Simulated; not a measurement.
## Two runs on Al3N

System: Al3N (Aem2, 8 atoms in the cell).
Method of run 1: DFT, PBE, plane waves, PAW, no spin polarisation.

The structure was made by a generator; it need not be a known phase. Text and figures count atoms from 1; the logs count them from 0 in places.

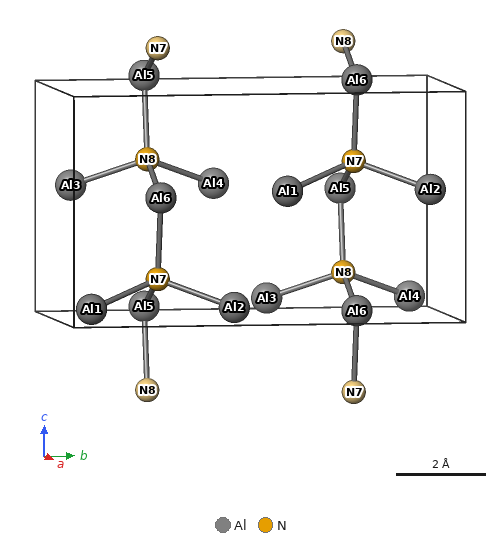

Figure 1. The starting structure (ball-and-stick view of the cell 2 times as large as that of the calculation, set on its symmetry axes, seen at an oblique angle; neighbours outside the cell are drawn fainter; atoms are numbered from 1 in the order of the input). Near neighbours in the crystal (not all of them lie inside the picture): Al has 1 N at 1.87 Å; Al has 2 N at 1.91 to 1.92 Å; N has 4 Al at 1.87 to 1.92 Å.

### Input, run 1
```yaml
crystal:
  lattice:
    - [5.009081095, 0.0, 0.0]
    - [0.0, 4.5030968778, 2.6186201494]
    - [0.0, -4.5030968778, 2.6186201494]
  atoms:
    - { symbol: Al, position: [0.7684642013, 0.1294771131, 0.9936543214] }
    - { symbol: Al, position: [0.7684642013, 0.4936543214, 0.6294771131] }
    - { symbol: Al, position: [0.2315357987, 0.6294771131, 0.4936543214] }
    - { symbol: Al, position: [0.2315357987, 0.9936543214, 0.1294771131] }
    - { symbol: Al, position: [0.2839579769, 0.2864879718, 0.7864879718] }
    - { symbol: Al, position: [0.7160420231, 0.7864879718, 0.2864879718] }
    - { symbol: "N", position: [0.6348983205, 0.4290328773, 0.9290328773] }
    - { symbol: "N", position: [0.3651016795, 0.9290328773, 0.4290328773] }
kpoints:
  mp_grid: { grid: [8, 8, 8] }
hamiltonian:
  xc: pbe
scf:
  occupations: { method: gaussian, width: 0.1 }
output:
  forces: true
  eigenvalues: true
  stress: true
relax:
  adjacent_minimum: "off"
  f_tol: 0.1
  max_steps: 80
  cell: { stress_tol: 0.05 }
  max_displacement: 0.1
accuracy: medium
```

Launched with:
```bash
dft run input.yaml --threads 1 --pin off --max-ram 2560MiB --backend cpu --events-out ev --progress --plain --runs-dir out
```

Hardware: 1 thread of Intel Xeon (Granite Rapids), 192 GiB of memory available, shared host.

### Output, shortened to warnings, some set-up lines, iterations and results (run 1)
```
Basis set: ecut = 420 eV, 2311 PW (Γ), exchange–correlation on 72×72×72 points (8 copies of the dense FFT grid, shifted against one another)
Symmetry: 4 space group operations
k-points: 105 of 512 (time reversal used)
Initial density: superposition of atomic densities (neutral atoms: chi_scale 0, normalization atom), corrected by the library's trained network
[...]
SCF iter   1: F=—  HF=-3994.931567 eV  |F-HF|=—  |Δ(HF+E_count)|=         —  Δρ=4.64e-3  dr2=4.32e-2  ethr=1.77e-3  ⟨swp⟩=7.5  Hψ=14482  notcnv=0
SCF iter   2: F=—  HF=-3994.924833 eV  |F-HF|=—  |Δ(HF+E_count)|=   6.73e-3  Δρ=2.61e-3  dr2=1.34e-2  ethr=1.54e-4  ⟨swp⟩=1.0  Hψ=3150  notcnv=0
SCF iter   3: F=—  HF=-3994.921769 eV  |F-HF|=—  |Δ(HF+E_count)|=   3.06e-3  Δρ=1.02e-3  dr2=2.41e-3  ethr=4.80e-5  ⟨swp⟩=2.2  Hψ=3534  notcnv=0
SCF iter   4: F=—  HF=-3994.921218 eV  |F-HF|=—  |Δ(HF+E_count)|=   5.51e-4  Δρ=2.58e-4  dr2=8.93e-5  ethr=8.59e-6  ⟨swp⟩=2.5  Hψ=3289  notcnv=0
SCF iter   5: F=—  HF=-3994.921265 eV  |F-HF|=—  |Δ(HF+E_count)|=   4.69e-5  Δρ=5.39e-5  dr2=6.20e-6  ethr=3.19e-7  ⟨swp⟩=2.6  Hψ=3606  notcnv=0
[... 56 lines ...]
SCF iter   2: F=—  HF=-3994.945485 eV  |F-HF|=—  |Δ(HF+E_count)|=   3.87e-5  Δρ=1.85e-6  dr2=1.33e-9  ethr=3.22e-11  ⟨swp⟩=3.4  Hψ=5160  notcnv=0
SCF iter   3: F=—  HF=-3994.945485 eV  |F-HF|=—  |Δ(HF+E_count)|=   1.09e-9  Δρ=1.20e-6  dr2=5.53e-10  ethr=4.73e-12  ⟨swp⟩=1.0  Hψ=2310  notcnv=0
SCF iter   4: F=-3994.945485 eV  HF=-3994.945485 eV  |F-HF|=3.55e-11  |Δ(HF+E_count)|=  8.44e-10  Δρ=2.24e-7  dr2=5.33e-11  ethr=1.00e-12  ⟨swp⟩=2.9  Hψ=9522  notcnv=0
SCF 9 converged in 4 iterations: F = -3994.945485 eV  dr2 = 5.33e-11
relax step   9: F+E_penalty+E_count = -3994.94548467 eV  Δ(F+E_penalty+E_count) = -9.566e-5 eV  max|allowed force component| = 3.958e-3 eV/Å  Δτ_max = 0.0000 Å  P = -0.002 …
basis re-selected at this cell: Δ(F+E_penalty+E_count) = -9.566e-5 eV, ΔP = +0.000 GPa vs the last step (what re-selecting the basis moved, of the pressure what is left beyond the Pulay correction that the steps carried, after the strain that the cell walked since its last selection, with what the …
SCF converged after 4 iterations
Free energy (F): -3994.945485 eV
Harris-Foulkes:  -3994.945485 eV  (|F-HF|=3.55e-11)
Internal energy: -3994.936649 eV  (E = F + TS)
E sigma→0 (E₀):  -3994.941067 eV
Entropy (-TS):   -0.008835 eV (-1.104 meV/atom)
Fermi energy:    7.602377 eV
--- Per-component energies (eV) ---
  E_band       = 40.822298
  E_kinetic    = 403.249631
  E_local      = -630.242390  (includes V_loc(G=0)·N_el)
  E_nonlocal   = 152.501075
  E_hartree    = 251.381290
  E_xc         = -358.907356
  E_vxc        = -326.976053  (∫ρ·V_xc dr)
  E_paw        = -3058.904998  (= ΣΔE_a)
  E_vpaw       = -60.472907  (= ΣTr[D̂ρ^β])
  E_aug_tail   = 0.000183  (compensation charges beyond the density's cutoff)
  E_ewald      = -754.014085
  E_smearing   = -0.008835  (= −TS)
  E_closure    = -0.000000  (closes the sum)
  Σ components = -3994.945485   (vs F -3994.945485, Δ=0.00e0)
--- Forces (eV/Å), atoms counted from 1 ---
  atom   1  Al     0.00037771    -0.00047678     0.00013498
  atom   2  Al     0.00037771     0.00047678     0.00013498
  atom   3  Al    -0.00037771    -0.00047678     0.00013498
  atom   4  Al    -0.00037771     0.00047678     0.00013498
  atom   5  Al     0.00092704     0.00000000     0.00368863
  atom   6  Al    -0.00092704     0.00000000     0.00368863
  atom   7  N     -0.00045278    -0.00000000    -0.00395832
  atom   8  N      0.00045278    -0.00000000    -0.00395832
  max |Σ_I F_I| component: 5.45e-7 eV/Å
--- Stress (GPa, compression-positive) ---
       -0.014988      -0.000000       0.000000
       -0.000000       0.015067      -0.000000
        0.000000      -0.000000      -0.005848
  P = ⅓ Tr σ = -0.0019 GPa (-0.019 kbar)
--- Relaxed structure (7 steps of the walk, 7 accepted, 2 SCFs on fresh bases) ---
  F+E_penalty+E_count = -3994.94548467 eV   max|allowed force component| = 3.958e-3 eV/Å   (the final SCF, on the basis selected at the relaxed cell)
  cell:  # Å, volume = 118.4769 Å³
    - [5.080614570488835, -5.14162252477681e-18, -1.4155995856365955e-32]
[...]
```

For run 2 the input was changed thus:
```diff
+basis:
+  ecutwfc: 420
-  f_tol: 0.1
+  f_tol: 0.01
-  max_displacement: 0.1
-accuracy: medium
```

Predict how the results change.

The energy doesn't change within 0.01 meV per atom. The SCF takes 41 iterations over all geometry steps against 48.

### Output, shortened to warnings, some set-up lines, iterations and results (run 2)
```
Basis set: ecut = 420 eV, 2311 PW (Γ), exchange–correlation on 72×72×72 points (8 copies of the dense FFT grid, shifted against one another)
Symmetry: 4 space group operations
k-points: 105 of 512 (time reversal used)
Initial density: superposition of atomic densities (neutral atoms: chi_scale 0, normalization atom), corrected by the library's trained network
[...]
SCF iter   1: F=—  HF=-3994.931567 eV  |F-HF|=—  |Δ(HF+E_count)|=         —  Δρ=4.64e-3  dr2=4.32e-2  ethr=1.77e-3  ⟨swp⟩=7.5  Hψ=14482  notcnv=0
SCF iter   2: F=—  HF=-3994.924833 eV  |F-HF|=—  |Δ(HF+E_count)|=   6.73e-3  Δρ=2.61e-3  dr2=1.34e-2  ethr=1.54e-4  ⟨swp⟩=1.0  Hψ=3150  notcnv=0
SCF iter   3: F=—  HF=-3994.921769 eV  |F-HF|=—  |Δ(HF+E_count)|=   3.06e-3  Δρ=1.02e-3  dr2=2.41e-3  ethr=4.80e-5  ⟨swp⟩=2.2  Hψ=3534  notcnv=0
SCF iter   4: F=—  HF=-3994.921218 eV  |F-HF|=—  |Δ(HF+E_count)|=   5.51e-4  Δρ=2.58e-4  dr2=8.93e-5  ethr=8.59e-6  ⟨swp⟩=2.5  Hψ=3289  notcnv=0
SCF iter   5: F=—  HF=-3994.921265 eV  |F-HF|=—  |Δ(HF+E_count)|=   4.69e-5  Δρ=5.39e-5  dr2=6.20e-6  ethr=3.19e-7  ⟨swp⟩=2.6  Hψ=3606  notcnv=0
[... 47 lines ...]
SCF iter   4: F=—  HF=-3994.945476 eV  |F-HF|=—  |Δ(HF+E_count)|=   7.23e-9  Δρ=7.41e-7  dr2=3.55e-10  ethr=5.39e-11  ⟨swp⟩=2.0  Hψ=3578  notcnv=0
SCF iter   5: F=—  HF=-3994.945476 eV  |F-HF|=—  |Δ(HF+E_count)|=  2.26e-10  Δρ=2.88e-7  dr2=8.53e-11  ethr=1.00e-12  ⟨swp⟩=4.8  Hψ=7714  notcnv=0
SCF iter   6: F=-3994.945476 eV  HF=-3994.945476 eV  |F-HF|=4.55e-13  |Δ(HF+E_count)|=  1.41e-11  Δρ=4.69e-8  dr2=3.47e-12  ethr=1.00e-12  ⟨swp⟩=3.5  Hψ=5762  notcnv=0
SCF 8 converged in 6 iterations: F = -3994.945476 eV  dr2 = 3.47e-12
relax step   8: F+E_penalty+E_count = -3994.94547607 eV  Δ(F+E_penalty+E_count) = -8.456e-4 eV  max|allowed force component| = 1.464e-3 eV/Å  Δτ_max = 0.0000 Å  P = +0.013 …
basis re-selected at this cell: Δ(F+E_penalty+E_count) = -8.456e-4 eV, ΔP = +0.012 GPa vs the last step (what re-selecting the basis moved, of the pressure what is left beyond the Pulay correction that the steps carried, after the strain that the cell walked since its last selection, with what the …
SCF converged after 6 iterations
Free energy (F): -3994.945476 eV
Harris-Foulkes:  -3994.945476 eV  (|F-HF|=4.55e-13)
Internal energy: -3994.936633 eV  (E = F + TS)
E sigma→0 (E₀):  -3994.941054 eV
Entropy (-TS):   -0.008844 eV (-1.105 meV/atom)
Fermi energy:    7.605248 eV
--- Per-component energies (eV) ---
  E_band       = 40.901109
  E_kinetic    = 403.272450
  E_local      = -630.031044  (includes V_loc(G=0)·N_el)
  E_nonlocal   = 152.502933
  E_hartree    = 251.310381
  E_xc         = -358.917420
  E_vxc        = -326.989352  (∫ρ·V_xc dr)
  E_paw        = -3058.907176  (= ΣΔE_a)
  E_vpaw       = -60.474798  (= ΣTr[D̂ρ^β])
  E_aug_tail   = 0.000183  (compensation charges beyond the density's cutoff)
  E_ewald      = -754.166939
  E_smearing   = -0.008844  (= −TS)
  E_closure    = -0.000000  (closes the sum)
  Σ components = -3994.945476   (vs F -3994.945476, Δ=0.00e0)
--- Forces (eV/Å), atoms counted from 1 ---
  atom   1  Al    -0.00021112     0.00036268    -0.00045567
  atom   2  Al    -0.00021112    -0.00036268    -0.00045567
  atom   3  Al     0.00021112     0.00036268    -0.00045567
  atom   4  Al     0.00021112    -0.00036268    -0.00045567
  atom   5  Al     0.00025907     0.00000000    -0.00047367
  atom   6  Al    -0.00025907     0.00000000    -0.00047367
  atom   7  N      0.00146358     0.00000000     0.00138514
  atom   8  N     -0.00146358    -0.00000000     0.00138514
  max |Σ_I F_I| component: 2.44e-7 eV/Å
--- Stress (GPa, compression-positive) ---
        0.047801      -0.000000       0.000000
       -0.000000       0.029661      -0.000000
        0.000000      -0.000000      -0.039509
  P = ⅓ Tr σ = 0.0127 GPa (0.127 kbar)
--- Relaxed structure (7 steps of the walk, 7 accepted, 1 SCFs on fresh bases) ---
  F+E_penalty+E_count = -3994.94547607 eV   max|allowed force component| = 1.464e-3 eV/Å   (the final SCF, on the basis selected at the relaxed cell)
  cell:  # Å, volume = 118.4421 Å³
    - [5.077188613683991, -4.970692052969626e-18, -1.5139051124169148e-32]
[...]
```

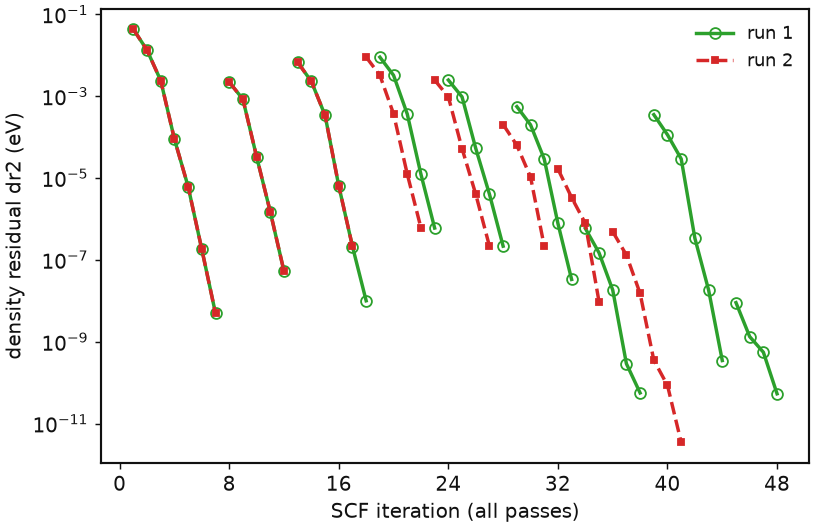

Figure 2. Convergence of the two runs: density residual dr2 against the SCF iteration. A break in a curve parts two SCF passes. Run 1 takes 48 iterations in all, and run 2 takes 41.

### The two runs side by side

```tsv
quantity	run 1	run 2
outcome	converged	converged
free energy per atom (eV)	−499.3682	−499.3682
energy per atom, smearing taken to zero (eV)	−499.3676	−499.3676
gap on the mesh (eV)	0.00	0.00
pressure (GPa)	0.00	0.01
largest force (eV/Å)	0.004	0.002
SCF iterations	48	41
irreducible k-points	105	105
wall time (shared host)	1.7 min	89 s
```
